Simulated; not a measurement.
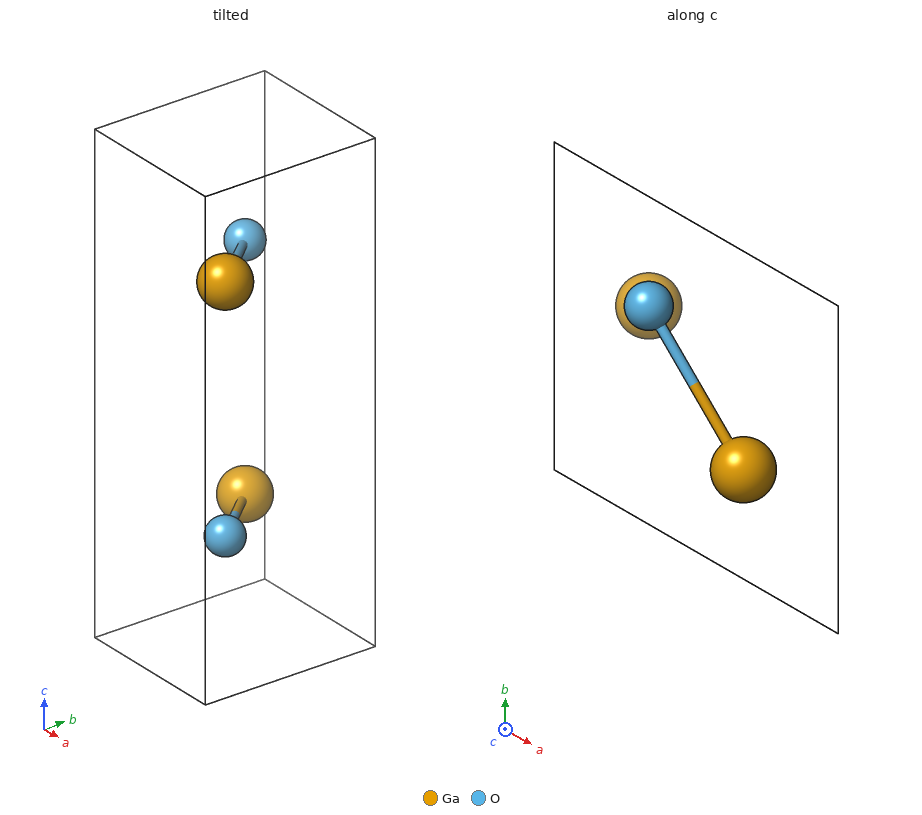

The structure above is drawn in ball-and-stick style and viewed slightly off an axis and along the c axis. The frame is the conventional unit cell; atoms at its boundary are shown with their periodic copies. Cell: a = 3.45 Å, b = 3.45 Å, c = 6.42 Å, α = 90.00°, β = 90.00°, γ = 120.00°.

The initial geometry was a structure type filled with these elements by a generator (whether the compound takes this form wasn't checked). Earlier steps of the study, as a rule a relaxation of our own, may have changed the cell and positions, so they can lie some per cent off the listed ones. It was run through an electronic-structure code as a DFT input.

Explain the picture.

It has the composition GaO. The space group is P6_3/mmc (No. 194); the lattice is primitive hexagonal. Atoms per cell: 4 (2 Ga, 2 O). Around each Ga lie three O in a trigonal planar arrangement at about 2.0 Å. O is surrounded by three Ga in a trigonal planar arrangement at about 2.0 Å. The contacts within bonding distance build GaO layers parallel to (001).

Setup: DFT PBE, scalar-relativistic, plane waves, PAW; a kinetic-energy cutoff of 420 eV, Brillouin-zone sampling on an 18×18×8 mesh, Gaussian smearing of 0.1 eV, no spin polarisation.

Is it conducting or gapped at this level?

No gap: in this calculation bands cross the Fermi level.

What does a Bader analysis give?

Ga +1.26 e; O -1.26 e.

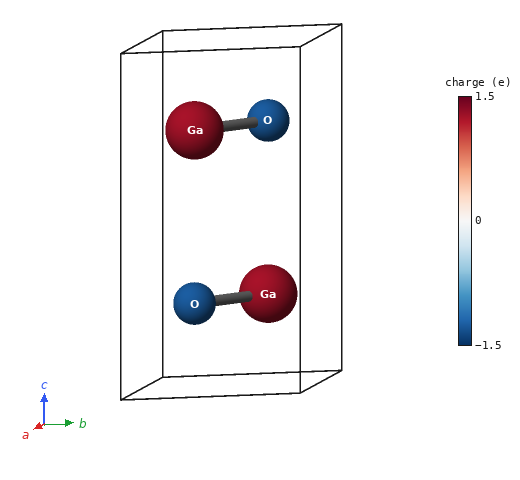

The atoms coloured by those charges. The run's cell of 4 atoms is drawn.

Does the calculation find this structure at rest?

Yes. All forces vanish to within 0.01 eV/Å. The pressure is 0.0 GPa, close to zero.

Time and hardware: the PBE single point behind this (4 atoms in its input) took 2.7 min of wall time on one thread of Intel Xeon at 2.5 GHz (Skylake/Cascade Lake), with a peak memory of 0.64 GiB. The command was `dft run input.yaml --threads 1 --pin off --max-ram 2560MiB --backend cpu --events-out ev --progress --plain --runs-dir out`. The host was shared with other jobs. The program was a development build.
